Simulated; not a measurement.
# WSe$_{2}$: single-point calculation (part 1 of 3)

The run: single-point calculation of WSe$_{2}$ (6 atoms in the cell). Method and program: DFT PBEsol+U, spin-orbit coupling, plane waves, PAW, Ueff = 1 eV on W atom 1 d; Ueff = 1 eV on W atom 4 d.

The structure was built on a prototype by a generator; it need not be a known phase. It belongs to a series of runs on one base structure; here: canted directions held. Figures and captions count atoms from 1; the log counts them from 0 in places.

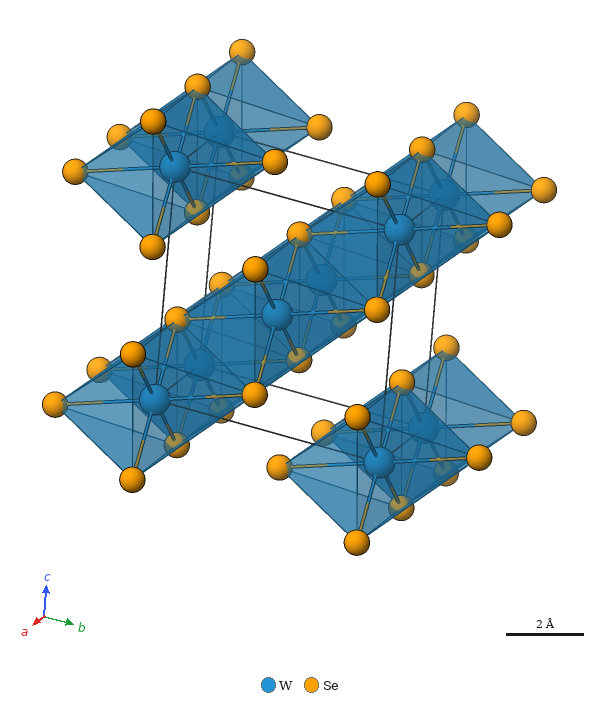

Fig. 1: The structure (polyhedral view of the reduced cell, seen slightly off an axis; polyhedra are completed across the faces of the cell). An atom can appear more than once, as a periodic image.

## Summary

```tsv
quantity	value
outcome	converged
space group (tolerance 0.01 Å)	C2/m (12)
electrons treated	92
free energy	−42254.7185 eV
Fermi energy	12.201 eV
gap on the k-point mesh	none (metallic)
net moment of the cell	3.66 μB
integrated absolute moment	4.60 μB
pressure	−2.41 GPa
largest force (length of the vector)	1.532 eV/Å
hardware	4 threads of Intel Xeon (Granite Rapids), 32 GiB of memory available, shared host
wall time	3.3 min (CPU time 13 min)
peak memory	3.2 GiB
```

## Remarks

Notes on the run: the typed occupations were not kept; the SCF threshold is looser than advised for the printed stress.

## Input file
```yaml
crystal:
  lattice:
    - [3.3242801, -2.03784983, 0.0]
    - [3.32100731, 2.03784983, 4.68793204]
    - [-0.00654558, 0.0, 9.37586408]
  atoms:
    - { symbol: W, position: [0.0, 0.0, 0.0], spin: 2.0, spin_axis: [0.0, 0.0, 1.0] }
    - { symbol: Se, position: [0.6879, 0.6879, 0.8005] }
    - { symbol: Se, position: [0.3121, 0.3121, 0.1995] }
    - { symbol: W, position: [0.0, 0.0, 0.5], spin: 2.0, spin_axis: [0.5, 0.0, 0.866025] }
    - { symbol: Se, position: [0.6879, 0.6879, 0.3005] }
    - { symbol: Se, position: [0.3121, 0.3121, 0.6995] }
basis:
  ecutwfc: 420
  ecutrho_ratio: 4
kpoints:
  mp_grid: { grid: [6, 6, 4] }
hamiltonian:
  xc: pbesol
  hubbard:
    sites:
      - { site: 0, l: d, u_eff: 1.0, starting_ns: [{ occupation_matrix: s0 }] }
      - { site: 3, l: d, u_eff: 1.0, starting_ns: [{ occupation_matrix: s3 }] }
    occupation_matrices:
      s0:
        spinor_matrix:
          - [[0.3186, 0.0], [-0.26003, 0.0], [-0.1153, 0.0], [0.31136, 0.0], [-0.12905, 0.0], [0.0, 0.0], [0.0, 0.0], [0.0, 0.0], [0.0, 0.0], [0.0, 0.0]]
          - [[-0.26003, 0.0], [0.30131, 0.0], [-0.04082, 0.0], [-0.34202, 0.0], [-0.04303, 0.0], [0.0, 0.0], [0.0, 0.0], [0.0, 0.0], [0.0, 0.0], [0.0, 0.0]]
          - [[-0.1153, 0.0], [-0.04082, 0.0], [0.42797, 0.0], [0.06219, 0.0], [0.44978, 0.0], [0.0, 0.0], [0.0, 0.0], [0.0, 0.0], [0.0, 0.0], [0.0, 0.0]]
          - [[0.31136, 0.0], [-0.34202, 0.0], [0.06219, 0.0], [0.43622, 0.0], [0.06617, 0.0], [0.0, 0.0], [0.0, 0.0], [0.0, 0.0], [0.0, 0.0], [0.0, 0.0]]
          - [[-0.12905, 0.0], [-0.04303, 0.0], [0.44978, 0.0], [0.06617, 0.0], [0.51589, 0.0], [0.0, 0.0], [0.0, 0.0], [0.0, 0.0], [0.0, 0.0], [0.0, 0.0]]
          - [[0.0, 0.0], [0.0, 0.0], [0.0, 0.0], [0.0, 0.0], [0.0, 0.0], [0.02, 0.0], [0.0, 0.0], [0.0, 0.0], [0.0, 0.0], [0.0, 0.0]]
          - [[0.0, 0.0], [0.0, 0.0], [0.0, 0.0], [0.0, 0.0], [0.0, 0.0], [0.0, 0.0], [0.02, 0.0], [0.0, 0.0], [0.0, 0.0], [0.0, 0.0]]
          - [[0.0, 0.0], [0.0, 0.0], [0.0, 0.0], [0.0, 0.0], [0.0, 0.0], [0.0, 0.0], [0.0, 0.0], [0.02, 0.0], [0.0, 0.0], [0.0, 0.0]]
          - [[0.0, 0.0], [0.0, 0.0], [0.0, 0.0], [0.0, 0.0], [0.0, 0.0], [0.0, 0.0], [0.0, 0.0], [0.0, 0.0], [0.02, 0.0], [0.0, 0.0]]
          - [[0.0, 0.0], [0.0, 0.0], [0.0, 0.0], [0.0, 0.0], [0.0, 0.0], [0.0, 0.0], [0.0, 0.0], [0.0, 0.0], [0.0, 0.0], [0.02, 0.0]]
      s3:
        spinor_matrix:
          - [[0.2986, 0.0], [-0.24261, 0.0], [-0.10757, 0.0], [0.2905, 0.0], [-0.1204, 0.0], [0.07465, 0.0], [-0.06501, 0.0], [-0.02882, 0.0], [0.07784, 0.0], [-0.03226, 0.0]]
          - [[-0.24261, 0.0], [0.28247, 0.0], [-0.03808, 0.0], [-0.31911, 0.0], [-0.04014, 0.0], [-0.06501, 0.0], [0.07033, 0.0], [-0.0102, 0.0], [-0.08551, 0.0], [-0.01076, 0.0]]
          - [[-0.10757, 0.0], [-0.03808, 0.0], [0.40065, 0.0], [0.05802, 0.0], [0.41965, 0.0], [-0.02882, 0.0], [-0.0102, 0.0], [0.10199, 0.0], [0.01555, 0.0], [0.11245, 0.0]]
          - [[0.2905, 0.0], [-0.31911, 0.0], [0.05802, 0.0], [0.40834, 0.0], [0.06174, 0.0], [0.07784, 0.0], [-0.08551, 0.0], [0.01555, 0.0], [0.10405, 0.0], [0.01654, 0.0]]
          - [[-0.1204, 0.0], [-0.04014, 0.0], [0.41965, 0.0], [0.06174, 0.0], [0.48267, 0.0], [-0.03226, 0.0], [-0.01076, 0.0], [0.11245, 0.0], [0.01654, 0.0], [0.12397, 0.0]]
          - [[0.07465, 0.0], [-0.06501, 0.0], [-0.02882, 0.0], [0.07784, 0.0], [-0.03226, 0.0], [0.04, 0.0], [-0.01742, 0.0], [-0.00772, 0.0], [0.02086, 0.0], [-0.00864, 0.0]]
          - [[-0.06501, 0.0], [0.07033, 0.0], [-0.0102, 0.0], [-0.08551, 0.0], [-0.01076, 0.0], [-0.01742, 0.0], [0.03884, 0.0], [-0.00273, 0.0], [-0.02291, 0.0], [-0.00288, 0.0]]
          - [[-0.02882, 0.0], [-0.0102, 0.0], [0.10199, 0.0], [0.01555, 0.0], [0.11245, 0.0], [-0.00772, 0.0], [-0.00273, 0.0], [0.04733, 0.0], [0.00417, 0.0], [0.03013, 0.0]]
          - [[0.07784, 0.0], [-0.08551, 0.0], [0.01555, 0.0], [0.10405, 0.0], [0.01654, 0.0], [0.02086, 0.0], [-0.02291, 0.0], [0.00417, 0.0], [0.04788, 0.0], [0.00443, 0.0]]
          - [[-0.03226, 0.0], [-0.01076, 0.0], [0.11245, 0.0], [0.01654, 0.0], [0.12397, 0.0], [-0.00864, 0.0], [-0.00288, 0.0], [0.03013, 0.0], [0.00443, 0.0], [0.05322, 0.0]]
    ns_hold: { iters: 8 }
scf:
  occupations: { method: gaussian, width: 0.05 }
  lower_state_search: "off"
  max_iter: 150
output:
  forces: true
  stress: true
  eigenvalues: true
  populations: true
  hubbard: { sites: [{ site: 0, l: d }, { site: 3, l: d }] }
  write_density: true
  write_potential: true
  elf: true
  volumetric_format: npy
magnetization:
  noncollinear: true
  spin_orbit: true
  spin_locking: { lock_directions: true }
```

Launch command:
```bash
dft run input.yaml --threads 4 --pin off --max-ram 6144MiB --backend cpu --events-out ev --progress --plain --runs-dir out
```

## What the program printed
```
Warning: output.stress: scf.convergence.dr2_threshold = 1e-7 eV (the SCF's general default) is looser than the 6e-10 eV advised for a printed stress (1e-10 eV for each atom of the cell: 6). What an SCF threshold leaves in a stress goes as its square root, and in the free energy as the threshold itself, and one threshold admits the most on a small cell: of the crystals measured, under no hybrid functional and no lock of the moments, on runs that ended without the residual-converged pass, on stresses that held no estimate of that error, the worst erred by over 100 MPa in a component at 1e-7 eV an atom and by under 5 at 1e-10. Set scf.convergence.dr2_threshold to 6e-10 eV or tighter. The threshold is an SCF's pass mark: one that does not reach it within its budget of iterations ends unconverged, or closes short of it on a stop that the run arms, and scf.convergence.dr2_threshold's page says what that costs each kind of run
Warning: output.stress: the lock of the moments that magnetization.spin_locking holds to the close lets an SCF meet its threshold on dr2 anywhere within the lock's freeze window, and the stress can move with the moments there: no threshold on dr2 bounds that. The window is the square root of the freeze energy over magnetization.spin_locking.lambda. Set magnetization.spin_locking.freeze_energy_tol to 1e-7 of magnetization.spin_locking.lambda or tighter (1e-7 eV at magnetization.spin_locking.lambda's default), and hold the SCF's own gates tight with it: the threshold on dr2 and, on a non-collinear run, whose gate on the magnetisation can be let go, scf.convergence.magnetization_residual_energy_tol, under 2e-7 eV over the cell's volume in cubic angstroms (a run under these bars is not thereby shown to hold its stress)
W: projections on atomic orbitals take those of the free atom [Kr 4d10 4f14] 5s2 5p6 5d4 6s2, of charge +0.00 (hamiltonian.pseudopotentials.projection_atoms); the dataset's partial waves leave at most 1.4e-6 of an orbital's norm unspanned inside its sphere
Se: projections on atomic orbitals take those of the free atom [Ar] 3d10 4s2 4p4, of charge +0.00 (hamiltonian.pseudopotentials.projection_atoms); the dataset's partial waves leave at most 1.8e-9 of an orbital's norm unspanned inside its sphere
Engine: dft, x86_64-unknown-linux-gnu
Pseudopotentials: kind: paw_fr
Pseudopotential: W, paw_fr, valence charge 14, recommended cutoff 420 eV (normal), W.paw#standard-fr
Pseudopotential: Se, paw_fr, valence charge 16, recommended cutoff 420 eV (normal), Se.paw#standard-fr
Functional definition: PBEsol
  exchange = pbesol_x
  correlation = pbesol_c
Crystal: 6 atoms, lattice volume = 127.031 Å³
Basis set: ecut = 420 eV, 2479 PW (Γ), exchange–correlation on 54×90×128 points (8 copies of the dense FFT grid, shifted against one another)
Bands: 112, of which v1, the nominal top of the filled ones, is band 92 counted from 1 (91 counted from 0)
Symmetry: 2 space group operations
Magnetic group: BNS 2.4 (UNI 4), of the structure as read, at distance tolerance 5.0e-5 Å
k-points: 76 of 144
Projection manifold: j_resolved (fully-relativistic pseudo-atomic orbitals)
Non-local potential: W, projectors of the file, l = 0: 3, l = 1: 4, l = 2: 4, l = 3: 2
Non-local potential: Se, projectors of the file, l = 0: 2, l = 1: 4, l = 2: 6, l = 3: 2
PAW form: soft (Blöchl's): semilocal exchange-correlation on the pseudo side does not see the compensation charge
PAW frozen core: W, regenerated for the run's functional, and the local potential with it (the file was generated under x = pbe(κ = 0.804, μ = 0.2195149727645171), c = pbe(β = 0.06672455060314922))
PAW frozen core: Se, regenerated for the run's functional, and the local potential with it (the file was generated under x = pbe(κ = 0.804, μ = 0.2195149727645171), c = pbe(β = 0.06672455060314922))
PAW one-centre angular grid: W, 590 points (default); XC on 64 Gauss nodes
PAW one-centre angular grid: Se, 590 points (default); XC on 96 Gauss nodes
Initial density: superposition of atomic densities (chi_scale 0.1, normalization cell)
Starting moments: Σ|m| = 4 μB on 2 of 6 sites
Initial wavefunctions: pseudopotential atomic-orbital guess
Functional: x = pbesol(κ = 0.804, μ = 0.12345679012345678), c = pbesol(β = 0.046)
iter 1 solved again at ethr=2.55e-3 eV; its pass at ethr=3.10e-3 eV (dr2=2.34e0 eV) is discarded
```
